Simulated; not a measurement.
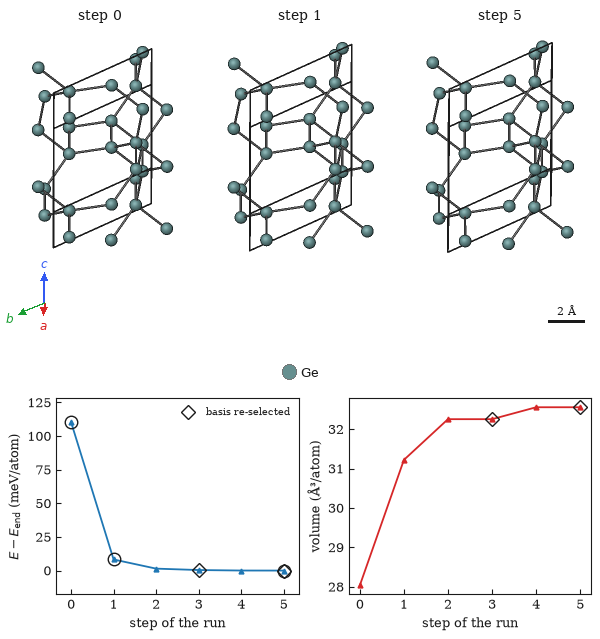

Frames of a relaxation of a crystal of Ge (a generated structure, set up in I4_1/amd) (coarse preliminary run), marked on the history of the run. A ball-and-stick model of the cell of the calculation, seen from a free direction.

Computed with DFT PBE, scalar-relativistic, plane waves, PAW. Settings: plane-wave cutoff 420 eV; k-point mesh 4 × 4 × 4; occupations gaussian; smearing width 0.1 eV; no spin polarisation; cell and atoms relaxed; force threshold 0.04 eV/Å; at most 70 steps.

Describe the path.

After 3 accepted moves (5 points after the start) the energy has fallen by 110 meV per atom. Largest force component: 0.54 eV/Å at the start, 0.00064 eV/Å at the end. The pressure goes from 8.59 to 0.02 GPa. At 2 points the geometry stayed and the basis and grid were re-selected for the new cell (energy shift of 1.0 meV per atom at most each time). The largest moves relative to the cell, 0.015 Å, are those of Ge atoms. The drawn cell changes as follows: a = b = c 6.631 → 6.971 Å (+5.1 %), α 110.4° → 110.6°, β 110.4° → 110.6°, γ 107.7° → 107.3°; the volume changes by +16.1 %. Among the contacts that change: Ge–Ge 2.407 → 2.544 Å, Ge–Ge 2.393 → 2.511 Å. The space group stays I4_1/amd (No. 141). The run took 92 s on 1 thread of Arm Neoverse V1, on a shared host, peak memory 0.56 GiB. Energy changes below include the shifts from bases selected anew. From step 0 to 1: volume +11.4 %, energy −102 meV per atom. From step 1 to 5: volume +4.3 %, energy −8.3 meV per atom.
